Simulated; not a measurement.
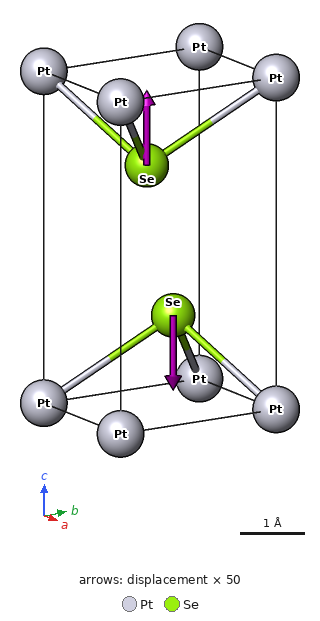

Solid PtSe2 (built on the 1T (CdI2) bulk type). The purple arrows show how the atoms are displaced (without the part that the change of the cell carries along), magnified 50 times. Besides, the cell is strained by +2.0 % along c and none across it (volume +2.0 %). A ball-and-stick model of the cell of the calculation, seen slightly off an axis.

All numbers below come from an electronic-structure code, DFT, r2SCAN with spin-orbit coupling, plane waves, PAW. Settings: plane-wave cutoff 500 eV; k-point mesh 12 × 12 × 6; occupations fermi dirac; smearing width 0.02 eV; spin-orbit.

Describe the displacements and the computed response.

Answer. The Se atoms are displaced by 0.02 Å relative to the cell. No relaxation follows. The space group stays P-3m1 (No. 164). It lowers the energy by 3.8 meV per atom. The pressure goes from 1.4 to 0.9 GPa. The principal stresses (compression positive) are 1.1 GPa along c and 0.8 GPa across it. The largest forces, 0.019 eV/Å, act on 2 Se atoms of the calculation's cell.

Limits of the set-up: without a dispersion correction the spacing of layers or molecules that only dispersion holds together is unreliable.

Of two timed runs behind this (inputs of 3 atoms), the shorter took 33 s of wall time and the longer 83 s, on one NVIDIA H100 GPU, with 2 threads of AMD EPYC 7R13 (Zen 3). The hosts were shared with other jobs. The program was a development build.
